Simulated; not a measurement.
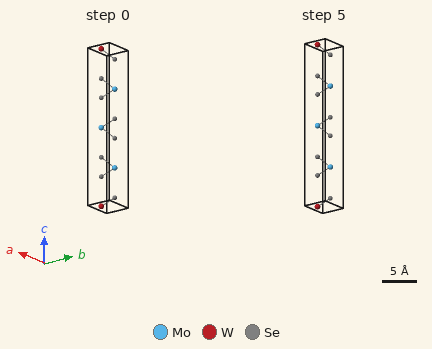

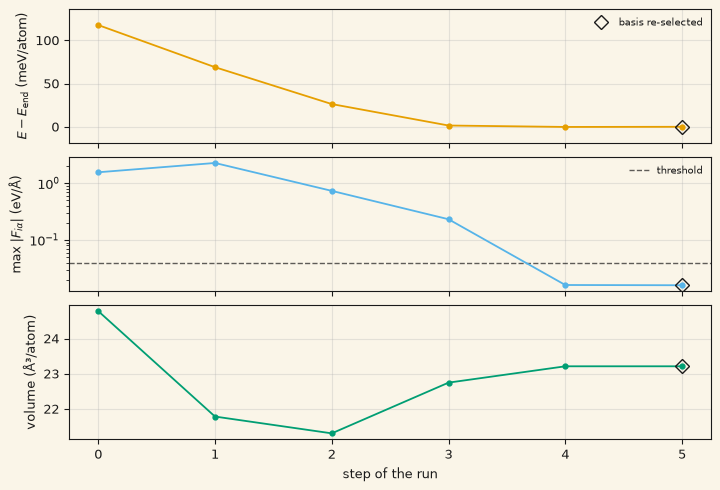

First and last geometry of a relaxation of solid Mo$_{3}$WSe$_{8}$ (a generated structure, set up in P-6m2) (coarse preliminary run), with the history of the run. A ball-and-stick model of the cell of the calculation, seen from a free direction.

Level of theory: DFT PBE, scalar-relativistic, plane waves, PAW.

Input
```yaml
crystal:
  lattice:
    - [3.4791694, 0.0, 0.0]
    - [-1.7395847, 3.01304909, 0.0]
    - [0.0, 0.0, 28.36517128]
  atoms:
    - { symbol: Mo, position: [0.66666667, 0.33333333, 0.5], spin: 1.0 }
    - { symbol: Mo, position: [0.33333333, 0.66666667, 0.75], spin: 1.0 }
    - { symbol: Mo, position: [0.33333333, 0.66666667, 0.25], spin: 1.0 }
    - { symbol: W, position: [0.66666667, 0.33333333, 0.0] }
    - { symbol: Se, position: [0.33333333, 0.66666667, 0.06111115] }
    - { symbol: Se, position: [0.33333333, 0.66666667, 0.56111115] }
    - { symbol: Se, position: [0.66666667, 0.33333333, 0.81111115] }
    - { symbol: Se, position: [0.66666667, 0.33333333, 0.31111115] }
    - { symbol: Se, position: [0.33333333, 0.66666667, 0.93888885] }
    - { symbol: Se, position: [0.33333333, 0.66666667, 0.43888885] }
    - { symbol: Se, position: [0.66666667, 0.33333333, 0.68888885] }
    - { symbol: Se, position: [0.66666667, 0.33333333, 0.18888885] }
basis:
  ecutwfc: 420
kpoints:
  mp_grid: { grid: [6, 6, 1] }
hamiltonian:
  xc: pbe
scf:
  occupations: { method: gaussian, width: 0.1 }
  lower_state_search: "off"
output:
  forces: true
  stress: true
  eigenvalues: true
  populations: true
magnetization:
  spin_polarized: true
relax:
  adjacent_minimum: "off"
  f_tol: 0.04
  max_steps: 70
  cell: { stress_tol: 0.4 }
```

Launched with:
```bash
dft run input.yaml --threads 4 --pin off --max-ram 8192MiB --backend cpu --events-out ev --progress --plain --runs-dir out
```

Read the history and describe the run.

Answer. It converged. The largest moves relative to the cell, 0.12 Å, are those of Se7 and Se12. Se7 goes along −c. Largest moves by element: Se 0.12 Å, Mo 0.01 Å. W stays in place. The drawn cell changes as follows: a = b 3.479 → 3.321 Å (−4.6 %), c 28.365 → 29.168 Å (+2.8 %); the volume changes by −6.3 %. Among the contacts that change: Mo1–Se10 2.653 → 2.542 Å, W4–Se5 2.653 → 2.549 Å. The space group stays P-6m2 (No. 187). Over 4 accepted moves (5 points after the start) the energy falls by 118 meV per atom. Largest force component: 1.6 eV/Å at the start, 0.016 eV/Å at the end. The pressure goes from −11.01 to −0.01 GPa. At 1 point the geometry stayed and the basis and grid were re-selected for the new cell (energy shift of 0.2 meV per atom at most each time). The program noted that the starting moments weren't kept.

```
step  E − E(0), meV/atom  largest force component, eV/Å  pressure, GPa  volume, Å³/atom                      note
   0                0.00                         1.5607         -11.01           24.779                          
   1              -48.73                         2.2774           9.63           21.783                          
   2              -91.38                         0.7338           0.30           21.306                          
   3             -116.20                         0.2318           1.59           22.747                          
   4             -117.86                         0.0160          -0.01           23.211                          
   5             -117.68                         0.0159          -0.01           23.211  same geometry, new basis
```

Limits of the set-up: without a dispersion correction the spacing of layers or molecules that only dispersion holds together is unreliable.

The PBE cell relaxation behind this (12 atoms in its input) took 2.5 min (wall time) on 4 threads of Intel Xeon at 2.5 GHz (Skylake/Cascade Lake), with a peak memory of 1.2 GiB. The host was shared with other jobs. The program was a development build.
